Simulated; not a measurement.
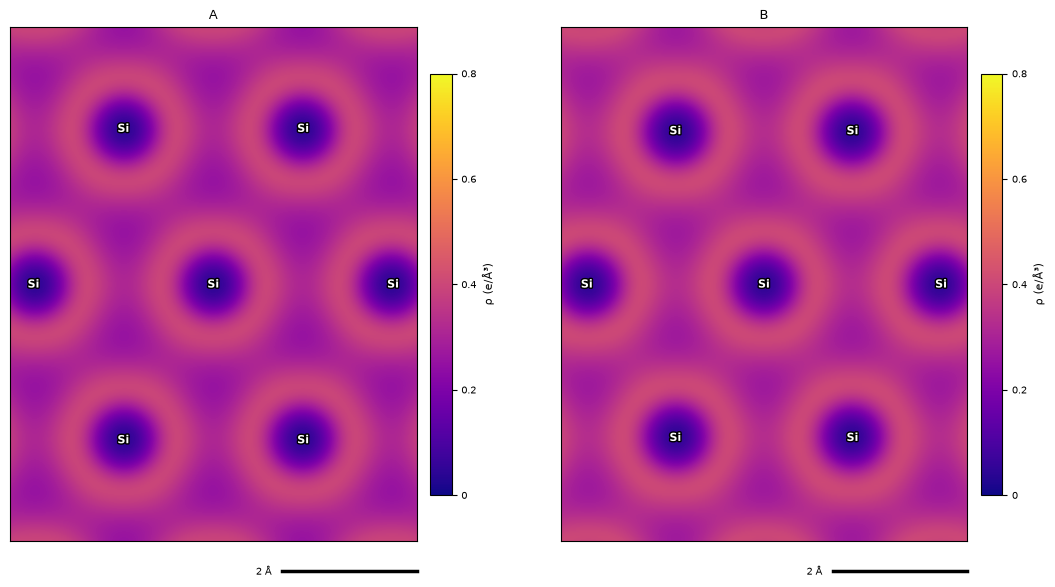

Si. The valence pseudo-density of two cells that differ in size, on the (100) plane of each (indices in the axes of the calculation cell), at one length scale and on one colour scale: A has 13.5 Å³ an atom and B 12.9.

Method: DFT, RPBE, plane waves (420 eV) with PAW, scalar-relativistic.

The larger cell:

```yaml
crystal:
  lattice:
    - [0.00000, 1.88758, 1.88758]
    - [1.88758, 0.00000, 1.88758]
    - [1.88758, 1.88758, 0.00000]
  atoms:
    - { symbol: Si, position: [0.00000, 0.00000, 0.00000] }
```

The smaller cell: a = 2.630 Å, b = 2.630 Å, c = 2.630 Å, α = 60.00°, β = 60.00°, γ = 60.00°.

What does the compression do to the bonding and the properties?

Answer. From the larger cell to the smaller, the shortest Si–Si contact goes from 2.67 to 2.63 Å, and the density at its midpoint from 0.31 to 0.33 e/Å³; the pressure goes from 9 to 14 GPa.

Of two timed runs behind this (RPBE equation of state), the shorter needed 0.68 s of wall time and the longer 0.69 s, on 2 threads (processor not recorded). The program was a development build.
